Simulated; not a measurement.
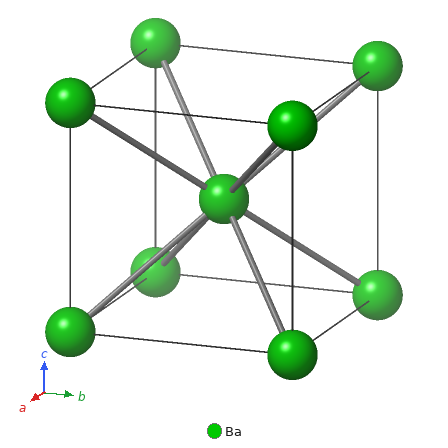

System: Ba, space group Im-3m (No. 229). The picture shows the conventional cell.

The given structure:
```
CELL_PARAMETERS angstrom
-2.37894 2.37894 2.37894
2.37894 -2.37894 2.37894
2.37894 2.37894 -2.37894
ATOMIC_POSITIONS crystal
Ba 0.00000 0.00000 0.00000
```

Input of one of the runs behind the figure:
```
crystal:
  lattice:
    - [-2.3467867616, 2.3467867616, 2.3467867616]
    - [2.3467867616, -2.3467867616, 2.3467867616]
    - [2.3467867616, 2.3467867616, -2.3467867616]
  atoms:
    - { symbol: Ba, position: [0.0, 0.0, 0.0] }
hamiltonian:
  xc: lda
  pseudopotentials:
    kind: paw
    paw:
      Ba: "pseudopotentials/Ba.paw"
basis:
  ecutwfc: 420
  fft_grid_basis: typed
kpoints:
  mp_grid: { grid: [15, 15, 15], shift: [0, 0, 0] }
magnetization:
  spin_polarized: false
scf:
  occupations: { method: fermi_dirac, width: 0.1 }
output:
  stress: true
```

Method: plane-wave DFT, scalar-relativistic PAW made under PBE with cores redone for the functional, no dispersion; the given relaxed cell is scaled uniformly, energy at zero smearing counts from the unscaled cell, pressure at the given Fermi-Dirac smearing is positive in compression. Level: LDA, no spin polarisation.

```csv
setting,value
wave cutoff,420 eV
smearing width,0.1 eV
k mesh,15×15×15
```

V(given) is 53.85 Å³/atom.

Predict the energy change per atom against V/V(given). The V/V(given) takes the values 0.88, 0.92, 0.96, 1.00, 1.04, 1.08, 1.12.

A third-order Birch–Murnaghan fit gives V0 = 53.73 Å³/atom, B0 = 10.2 GPa. The energy change per atom is 27.56 meV at V/V(given) 0.88 and 22.13 meV at 1.12; the lowest computed point is at V/V(given) 1.00 (0.00 meV).

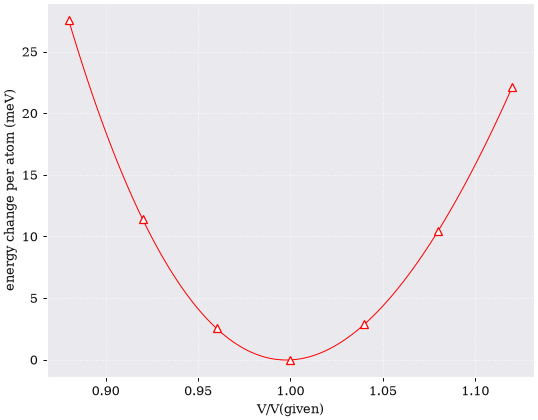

Time and hardware: 7 timed runs behind this needed 1.3 to 1.6 s of wall time each (median 1.4 s), on 4 threads (processor not recorded). The program was a development build.
